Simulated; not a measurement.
# What a change does: single-point calculation on Co

System: Co (Fm-3m, 1 atom in the cell).
Method of run 1: DFT HSE06, scalar-relativistic, plane waves, PAW, spin-polarised.

The structure was made by a generator; it need not be a known phase. Text and figures count atoms from 1; the logs count them from 0 in places.

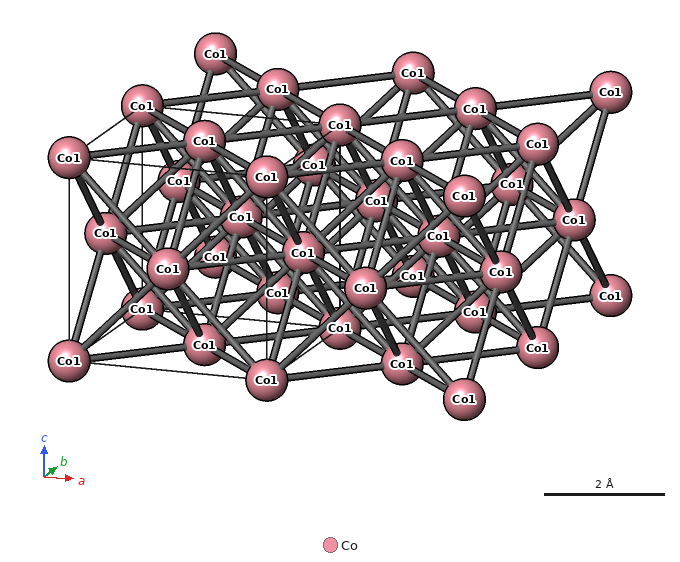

The structure (ball-and-stick view of the cell 4 times as large as that of the calculation, set on its symmetry axes, repeated 2 × 2 × 1, seen slightly off an axis; atoms are numbered from 1 in the order of the input).

## Input file, run 1
```yaml
crystal:
  lattice:
    - [0.0, 1.763693663, 1.763693663]
    - [1.763693663, 0.0, 1.763693663]
    - [1.763693663, 1.763693663, 0.0]
  atoms:
    - { symbol: Co, position: [0.0, 0.0, 0.0], spin: 1.5 }
basis:
  ecutwfc: 420
  ecutrho_ratio: 4
kpoints:
  mp_grid: { grid: [10, 10, 10] }
hamiltonian:
  xc: hse06
scf:
  occupations: { method: gaussian, width: 0.05 }
output:
  forces: true
  stress: true
  eigenvalues: true
  populations: true
magnetization:
  spin_polarized: true
```

Hardware: 4 threads of an x86-64 CPU, shared host.

## Output, shortened to warnings, some set-up lines, iterations and results (run 1)
```
Warning: output.stress: scf.convergence.dr2_threshold = 1e-7 eV (the SCF's general default) is looser than the 1e-10 eV advised for a printed stress (1e-10 eV for each atom of the cell: 1). What an SCF threshold leaves in a stress goes as its square root, and in the free energy as the threshold itself, and one threshold admits the most on a small cell: of the crystals measured, under no hybrid …
Warning: output.stress: scf.exx.energy_threshold = 1e-6 eV is looser than the 1e-8 eV advised for a stress under a hybrid functional (1e-8 eV for each atom of the cell: 1). Every SCF of the exchange loop can meet its threshold on dr2 while the loop round them stops early: no threshold on dr2 bounds what that leaves in the stress. Set scf.exx.energy_threshold to 1e-8 eV or tighter. The threshold …
Basis set: ecut = 420 eV, 181 PW (Γ), exchange–correlation on 36×36×36 points (8 copies of the dense FFT grid, shifted against one another)
Symmetry: 48 space group operations
k-points: 47 of 1000
Initial density: superposition of atomic densities (chi_scale 0.1, normalization cell)
[...]
SCF iter   1: F=—  HF=-5126.058973 eV  |F-HF|=—  |Δ(HF+E_count)|=         —  Δρ=7.48e-2 (↑3.14e-2 ↓7.48e-2)  dr2=1.12e-1  dr2_m=2.80e-1  M=1.573 μB ∫|m|=1.598 μB  β_m=1.00  …
SCF iter   2: F=—  HF=-5126.017110 eV  |F-HF|=—  |Δ(HF+E_count)|=   4.19e-2  Δρ=2.09e-2 (↑2.09e-2 ↓1.68e-2)  dr2=3.78e-3  dr2_m=3.42e-2  M=1.627 μB ∫|m|=1.709 μB  β_m=1.00  …
SCF iter   3: F=—  HF=-5126.043743 eV  |F-HF|=—  |Δ(HF+E_count)|=   2.66e-2  Δρ=8.20e-3 (↑3.93e-3 ↓8.20e-3)  dr2=2.41e-3  dr2_m=2.77e-3  M=1.639 μB ∫|m|=1.745 μB  β_m=1.00  …
SCF iter   4: F=—  HF=-5126.080761 eV  |F-HF|=—  |Δ(HF+E_count)|=   3.70e-2  Δρ=4.52e-3 (↑4.52e-3 ↓9.97e-4)  dr2=8.86e-4  dr2_m=7.06e-4  M=1.646 μB ∫|m|=1.764 μB  β_m=0.30  …
SCF iter   5: F=—  HF=-5126.109061 eV  |F-HF|=—  |Δ(HF+E_count)|=   2.83e-2  Δρ=5.39e-3 (↑5.39e-3 ↓4.32e-3)  dr2=9.16e-5  dr2_m=2.34e-3  M=1.662 μB ∫|m|=1.784 μB  β_m=0.62  …
[... 28 lines ...]
SCF 3 converged in 6 iterations: F = -5124.210386 eV  dr2 = 1.37e-9
SCF iter   1: F=—  HF=-5124.210391 eV  |F-HF|=—  |Δ(HF+E_count)|=         —  Δρ=2.42e-5 (↑2.42e-5 ↓1.38e-5)  dr2=3.62e-8  dr2_m=2.74e-8  M=1.830 μB ∫|m|=2.213 μB  β_m=0.30  …
SCF iter   2: F=—  HF=-5124.210391 eV  |F-HF|=—  |Δ(HF+E_count)|=   5.39e-8  Δρ=1.75e-5 (↑1.57e-5 ↓1.75e-5)  dr2=5.56e-9  dr2_m=2.32e-8  M=1.830 μB ∫|m|=2.213 μB  β_m=0.49  …
SCF iter   3: F=-5124.210391 eV  HF=-5124.210391 eV  |F-HF|=2.32e-9  |Δ(HF+E_count)|=   1.89e-8  Δρ=7.98e-6 (↑5.69e-6 ↓7.98e-6)  dr2=5.99e-10  dr2_m=3.91e-9  M=1.830 μB …
SCF 4 converged in 3 iterations: F = -5124.210391 eV  dr2 = 5.99e-10
  Residual-converged pass: ⟨swp⟩=2.7  Hψ=2262  notcnv=0  max |occ|·‖R‖ = 2.4e-6 eV (tolerance 2.4e-6 eV)  dr2=5.98e-10  dr2_m=3.93e-9  dr2_onsite=3.83e-9  max |Δocc| = 6.7e-12
hybrid outer 3: dexx = +9.458e-8 eV, tail = 1.72e-8 eV, Δε = 1.20e-3 eV (about 3.84e-4 eV left of the loop's levels), ΔF = 4.06e-30 eV/Å (tail 1.39e-30)
this state was not tested for a lower state beside it, because the functional holds exact exchange (a hybrid, or Hartree-Fock), whose exchange loop this test does not read (fock_operator); the stability check (scf.self_checks: high) cannot read this state: a pseudopotential is PAW: the check reads …
hybrid SCF converged: 3 outer / 20 inner (+14 warm-up), last move |dexx| = 9.46e-8 eV, tail = 1.72e-8 eV
Magnetization: 1.8297 μB (9.4148 up, 7.5852 down)
Absolute magnetization: 2.2157 μB (∫|ρ↑−ρ↓|, with the PAW one-centre terms)
Spin contamination: 0.1149 ħ² per cell (⟨S²⟩ above its minimum at these occupations)
Per-site moments (μB) at R_I (Å): [(1.9924834668131963, 1.0288737929605094)]
Free energy (F): -5124.210391 eV
Frozen-core exchange: fock
Harris-Foulkes:  -5124.210391 eV  (|F-HF|=2.32e-9)
Internal energy: -5124.209194 eV  (E = F + TS)
E sigma→0 (E₀):  -5124.209792 eV
Entropy (-TS):   -0.001197 eV (-1.197 meV/atom)
Fermi energy:    18.674046 eV
--- Per-component energies (eV) ---
  E_band       = -299.625275
  E_kinetic    = 453.789564
  E_local      = -2855.526413  (includes V_loc(G=0)·N_el)
  E_nonlocal   = 459.982711
  E_hartree    = 1198.934259
  E_xc         = -126.069435
  E_vxc        = -161.407326  (∫ρ·V_xc dr)
  E_exx        = -84.665664  (= α·E_x^exact, valence–valence)
  E_paw        = -1465.907992  (= ΣΔE_a)
  E_vpaw       = -425.000618  (= ΣTr[D̂ρ^β])
  E_aug_tail   = 0.000118  (compensation charges beyond the density's cutoff)
  E_ewald      = -2704.536034
  E_core_change = -0.210308  (= ΣΔE_core)
  E_smearing   = -0.001197  (= −TS)
  E_closure    = 0.000001  (closes the sum)
  Σ components = -5124.210391   (vs F -5124.210391, Δ=9.09e-13)
--- Forces (eV/Å), atoms counted from 1 ---
  atom   1  Co     0.00000000    -0.00000000    -0.00000000
  max |Σ_I F_I| component: 3.94e-30 eV/Å
--- Stress (GPa, compression-positive) ---
        4.014138       0.000000      -0.000000
        0.000000       4.014138      -0.000000
        0.000000      -0.000000       4.014138
  P = ⅓ Tr σ = 4.0141 GPa (40.141 kbar)
--- Löwdin populations: 1 site ---
  site symbol       q [e]    m [muB]
     0     Co     16.7437     1.9654
  spilling = 0.015078 (of n_electrons = 17.000000)
```

The input of run 2 differs as follows (lines with − go, lines with + come):
```diff
-    - { symbol: Co, position: [0.0, 0.0, 0.0], spin: 1.5 }
+    - { symbol: Co, position: [0.0, 0.0, 0.0], spin: 1.97 }
-  xc: hse06
+  xc: pbe
```

Predict how the results change.

The total energies belong to different methods, so their difference says nothing on which is more stable or more accurate. The net moment of the cell goes from 1.83 to 1.73 μB. The pressure goes from 4.01 to 0.01 GPa. The functional changes from HSE06 to PBE. The SCF takes 9 iterations against 34.

## Output, shortened to warnings, some set-up lines, iterations and results (run 2)
```
Basis set: ecut = 420 eV, 181 PW (Γ), exchange–correlation on 36×36×36 points (8 copies of the dense FFT grid, shifted against one another)
Symmetry: 48 space group operations
k-points: 47 of 1000
Initial density: superposition of atomic densities (chi_scale 0.1, normalization cell)
[...]
SCF iter   1: F=—  HF=-5125.895654 eV  |F-HF|=—  |Δ(HF+E_count)|=         —  Δρ=9.07e-2 (↑5.81e-2 ↓9.07e-2)  dr2=1.37e0  dr2_m=4.13e-2  M=1.746 μB ∫|m|=1.823 μB  β_m=0.30  …
SCF iter   2: F=—  HF=-5125.373730 eV  |F-HF|=—  |Δ(HF+E_count)|=   5.22e-1  Δρ=4.24e-2 (↑4.24e-2 ↓1.32e-2)  dr2=1.21e-1  dr2_m=3.64e-2  M=1.746 μB ∫|m|=1.835 μB  β_m=0.27  …
SCF iter   3: F=—  HF=-5125.625788 eV  |F-HF|=—  |Δ(HF+E_count)|=   2.52e-1  Δρ=2.16e-2 (↑2.16e-2 ↓1.12e-2)  dr2=1.06e-2  dr2_m=2.34e-2  M=1.746 μB ∫|m|=1.841 μB  β_m=0.63  …
SCF iter   4: F=—  HF=-5126.109783 eV  |F-HF|=—  |Δ(HF+E_count)|=   4.84e-1  Δρ=1.48e-2 (↑1.48e-2 ↓7.87e-3)  dr2=3.44e-2  dr2_m=1.61e-3  M=1.734 μB ∫|m|=1.862 μB  β_m=0.82  …
SCF iter   5: F=—  HF=-5126.142562 eV  |F-HF|=—  |Δ(HF+E_count)|=   3.28e-2  Δρ=2.03e-3 (↑2.03e-3 ↓7.62e-4)  dr2=4.42e-4  dr2_m=5.39e-5  M=1.732 μB ∫|m|=1.871 μB  β_m=0.74  …
SCF iter   6: F=—  HF=-5126.142428 eV  |F-HF|=—  |Δ(HF+E_count)|=   1.35e-4  Δρ=4.08e-4 (↑3.83e-4 ↓4.08e-4)  dr2=3.77e-5  dr2_m=2.49e-6  M=1.732 μB ∫|m|=1.871 μB  β_m=0.87  …
SCF iter   7: F=—  HF=-5126.142476 eV  |F-HF|=—  |Δ(HF+E_count)|=   4.84e-5  Δρ=5.14e-5 (↑3.23e-5 ↓5.14e-5)  dr2=4.33e-8  dr2_m=1.61e-7  M=1.733 μB ∫|m|=1.871 μB  β_m=0.85  …
SCF iter   8: F=—  HF=-5126.142477 eV  |F-HF|=—  |Δ(HF+E_count)|=   5.53e-7  Δρ=1.90e-5 (↑1.90e-5 ↓1.90e-5)  dr2=9.09e-8  dr2_m=3.08e-9  M=1.733 μB ∫|m|=1.871 μB  β_m=0.93  …
SCF iter   9: F=-5126.142477 eV  HF=-5126.142477 eV  |F-HF|=1.00e-10  |Δ(HF+E_count)|=   3.54e-8  Δρ=2.56e-6 (↑1.92e-6 ↓2.56e-6)  dr2=5.68e-10  dr2_m=1.31e-10  M=1.733 μB …
SCF 1 converged in 9 iterations: F = -5126.142477 eV  dr2 = 5.68e-10
SCF converged after 9 iterations
Magnetization: 1.7327 μB (9.3664 up, 7.6336 down)
Absolute magnetization: 1.8713 μB (∫|ρ↑−ρ↓|, with the PAW one-centre terms)
Spin contamination: 0.0259 ħ² per cell (⟨S²⟩ above its minimum at these occupations)
Per-site moments (μB) at R_I (Å): [(1.7966210746637994, 1.0288737929605094)]
Free energy (F): -5126.142477 eV
Harris-Foulkes:  -5126.142477 eV  (|F-HF|=1.00e-10)
Internal energy: -5126.140937 eV  (E = F + TS)
E sigma→0 (E₀):  -5126.141707 eV
Entropy (-TS):   -0.001540 eV (-1.540 meV/atom)
Fermi energy:    18.545663 eV
--- Per-component energies (eV) ---
  E_band       = -248.228796
  E_kinetic    = 453.181253
  E_local      = -2847.665467  (includes V_loc(G=0)·N_el)
  E_nonlocal   = 454.106493
  E_hartree    = 1192.753409
  E_xc         = -158.906272
  E_vxc        = -205.049642  (∫ρ·V_xc dr)
  E_paw        = -1515.074433  (= ΣΔE_a)
  E_vpaw       = -488.309918  (= ΣTr[D̂ρ^β])
  E_aug_tail   = 0.000115  (compensation charges beyond the density's cutoff)
  E_ewald      = -2704.536034
  E_smearing   = -0.001540  (= −TS)
  E_closure    = 0.000000  (closes the sum)
  Σ components = -5126.142477   (vs F -5126.142477, Δ=0.00e0)
--- Forces (eV/Å), atoms counted from 1 ---
  atom   1  Co    -0.00000000     0.00000000    -0.00000000
  max |Σ_I F_I| component: 1.07e-31 eV/Å
--- Stress (GPa, compression-positive) ---
        0.008771       0.000000       0.000000
        0.000000       0.008771       0.000000
        0.000000       0.000000       0.008771
  P = ⅓ Tr σ = 0.0088 GPa (0.088 kbar)
--- Löwdin populations: 1 site ---
  site symbol       q [e]    m [muB]
     0     Co     16.7727     1.7963
  spilling = 0.013373 (of n_electrons = 17.000000)
```

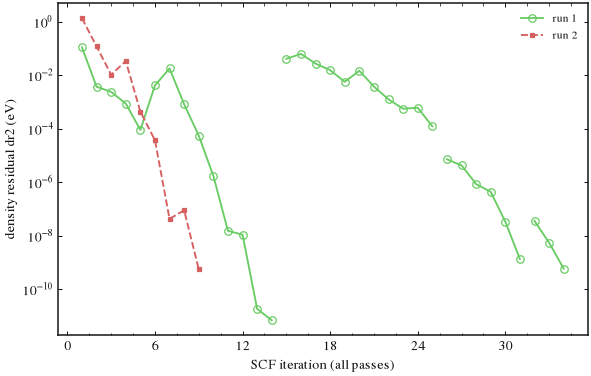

Convergence of the two runs: density residual dr2 against the SCF iteration. A break in a curve parts two SCF passes. Run 1 takes 34 iterations in all, and run 2 takes 9.

## The two runs side by side

| quantity | run 1 | run 2 |
| --- | --- | --- |
| outcome | converged | converged |
| free energy per atom (eV) | −5124.2104 | −5126.1425 |
| energy per atom, smearing taken to zero (eV) | −5124.2098 | −5126.1417 |
| gap on the mesh (eV) | 0.00 | 0.00 |
| net moment of the cell (μB) | 1.83 | 1.73 |
| absolute moment of the cell (μB) | 2.22 | 1.87 |
| pressure (GPa) | 4.01 | 0.01 |
| largest force (eV/Å) | 0.000 | 0.000 |
| SCF iterations | 34 | 9 |
| irreducible k-points | 47 | 47 |
| plane waves at Γ | 181 | 181 |
| wall time (shared host) | 18 s | 0.64 s |

For run 1: Warnings: no lower state was ruled out; the exchange loop's threshold is looser than advised for the stress; the SCF threshold is looser than advised for the printed stress.
